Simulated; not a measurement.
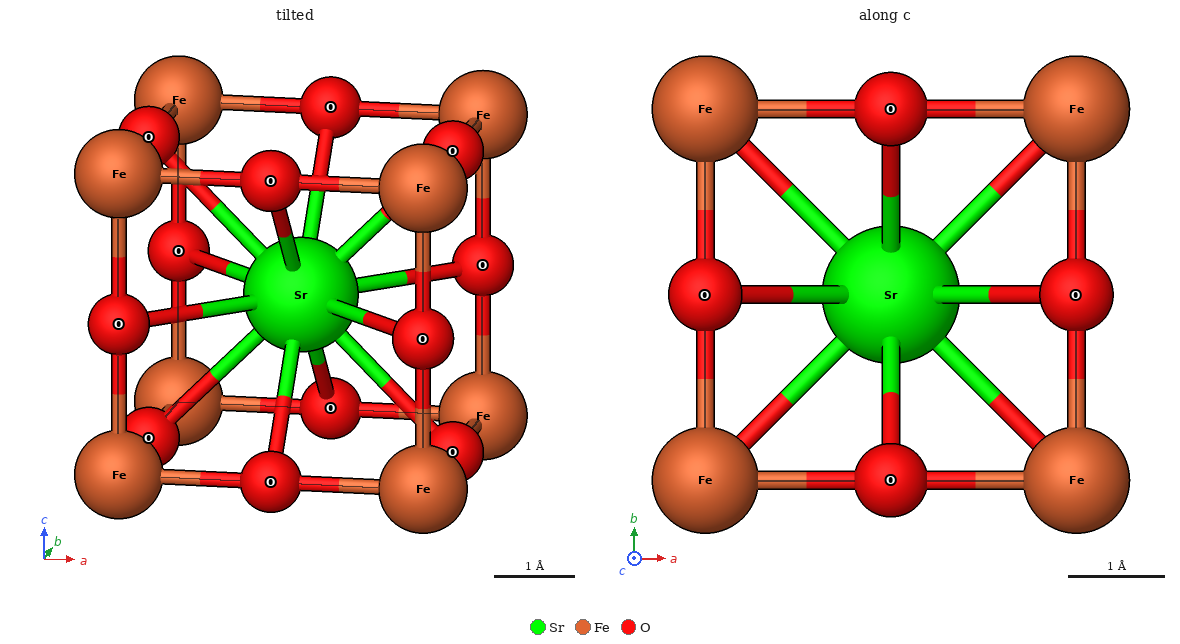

The structure above is drawn in ball-and-stick style and viewed slightly off an axis and along the c axis. Atoms at the boundary of the conventional unit cell (the box) are drawn once for each face, edge or corner they touch. Cell: a = 3.89 Å, b = 3.89 Å, c = 3.89 Å, α = 90.00°, β = 90.00°, γ = 90.00°.

About the cell: it is a generated cell, made by putting these elements into a known structure type (the compound may or may not exist in this form), and it is unrelaxed. A calculation with the program used it as input.

Question: Describe the arrangement of the atoms.

Answer: Its composition is SrFeO₃. The structure has Pm-3m (No. 221) symmetry and a primitive cubic lattice. Its structure type: cubic perovskite. In the cell are 1 Sr, 1 Fe, 3 O, which makes 1 formula unit. The neighbours of Sr are twelve O in a cuboctahedral arrangement at about 2.7 Å. Around each Fe lie six O in an octahedral arrangement at about 1.9 Å. Each O has four Sr and two Fe in a distorted octahedral arrangement (about 2.7 Å to Sr, 1.9 Å to Fe). The bonds build a three-dimensional framework.

The calculation used an electronic-structure code, DFT, PAW plane waves, PBEsol+U, with an energy cutoff of 420 eV, k-points about 0.29 Å⁻¹ apart, Fermi-Dirac smearing of 0.1 eV, U_eff = 1.18 eV on Fe d, around-mean-field double counting, collinear spins.

Question: Which atoms carry magnetic moments in this run, and how do they order?

Answer: The state reached is ferromagnetic. Sizes: Fe 2.7 μB; net moment 7.0 μB in the run's cell of 10 atoms.

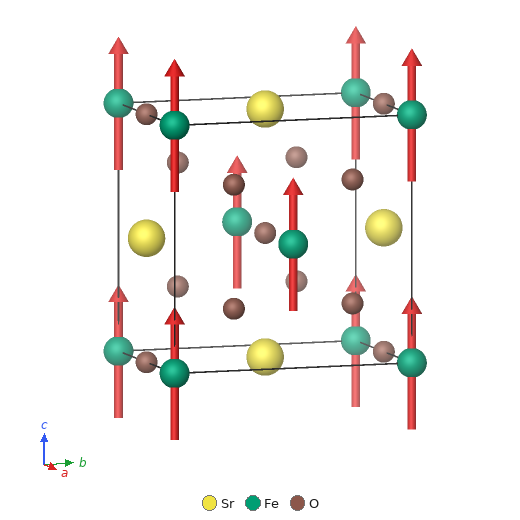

Site moments above 0.25 μB as arrows, small induced ones on non-metal atoms left out (red along the largest or up, blue against, purple across). The run's cell of 10 atoms is drawn in a reduced setting, so axes and origin can differ from the first picture.

Question: Metal or not?

Answer: No gap: in this calculation bands cross the Fermi level.

Question: Give the Bader charge of each element.

Answer: Sr +1.60 e; Fe +1.70 e; O -1.10 e.

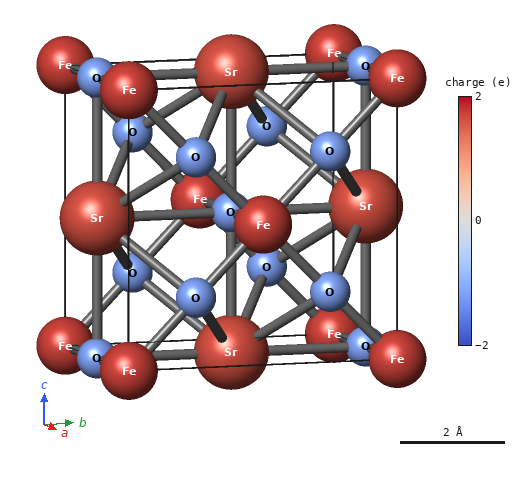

The atoms coloured by those charges. The run's cell of 10 atoms is drawn in a reduced setting, so axes and origin can differ from the first picture.

Question: Are forces and stress small enough to call this relaxed?

Answer: No. All forces vanish to within 0.01 eV/Å. The pressure is -11.8 GPa, so the cell would contract.

The run behind this (10 atoms in its input) took 51 s on 2 threads (processor not recorded). Command: `dft run input.yaml --threads 2 --pin off --max-ram 5120MiB --backend cpu --events-out ev --progress --plain --runs-dir out`. The program was a development build.
